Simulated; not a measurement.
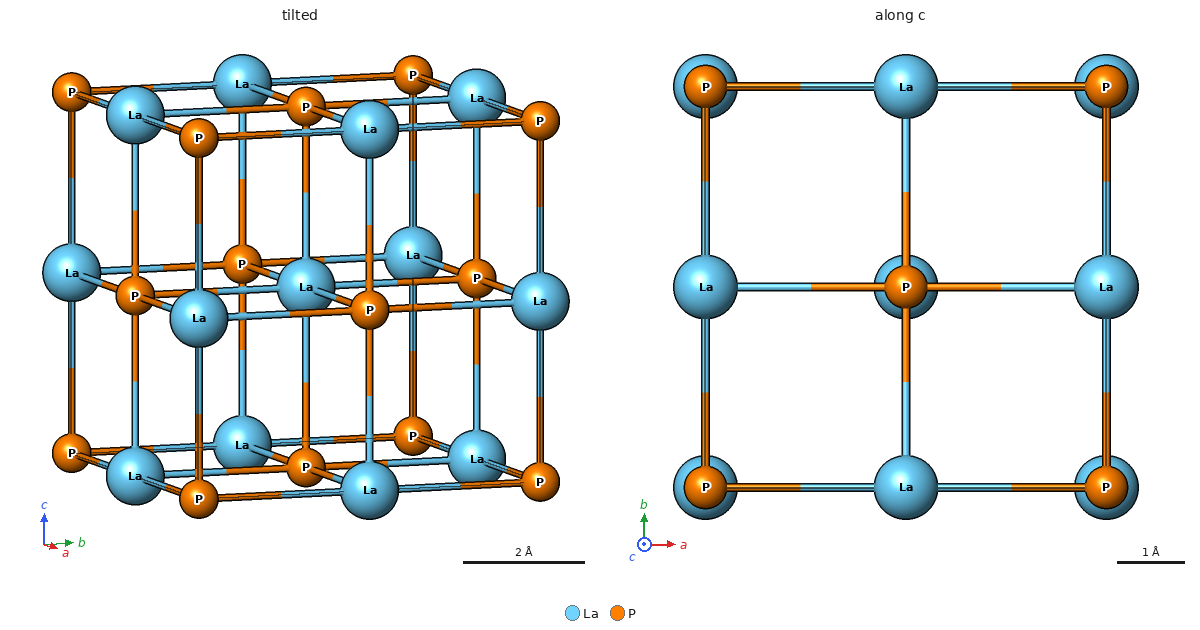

The image is a ball-and-stick drawing of a crystal, viewed slightly off an axis and along the c axis. The parallelepiped is the conventional unit cell.

LaP, rock salt (NaCl type), space group Fm-3m (No. 225), a = 6.053 Å, b = 6.053 Å, c = 6.053 Å, α = 90.00°, β = 90.00°, γ = 90.00°. The initial geometry was a structure type known for this compound. Earlier steps of the study may have refined or changed the cell and positions. It went into a calculation with the program.

This one geometry was computed with an electronic-structure code (DFT, plane waves, PAW) at four levels of theory: PBE with spin-orbit coupling, PBE, LDA and PBEsol.

Q: Which level gives the highest pressure at this volume, and what does that say about its equilibrium volume?

A: Highest: PBE with spin-orbit coupling (0.0 GPa) and PBE (0.0 GPa), which points to the largest equilibrium volume. Lowest, with the smallest volume: LDA (-4.1 GPa). Levels within 0.5 GPa of each other can't be told apart.

Q: How does the band gap change with the level of theory?

A: All levels give a metal.

Q: Collect the results in a table.

A:
| level | cutoff (eV) | k-mesh of the run's cell | gap (eV) | pressure (GPa) |
| --- | --- | --- | --- | --- |
| PBE with spin-orbit coupling | 420 | 10×10×10 | metal | 0.0 |
| PBE | 420 | 10×10×10 | metal | 0.0 |
| LDA | 420 | 10×10×10 | metal | -4.1 |
| PBEsol | 420 | 10×10×10 | metal | -2.7 |

Gaps are taken on the k-mesh or band path of each run.

Wall-clock times with 2 atoms in the input: LDA single point, 2.6 s; PBEsol single point, 2.6 s; PBE single point, 12 s; PBE single point with spin-orbit coupling, 17 s. They ran on 2 threads of Arm Neoverse N1. Launch command: `dft run input.yaml --threads 2 --pin off --max-ram 3072MiB --backend cpu --events-out ev --progress --plain --runs-dir out`. This isn't a like-for-like benchmark. The hosts were shared with other jobs. The program was a development build.
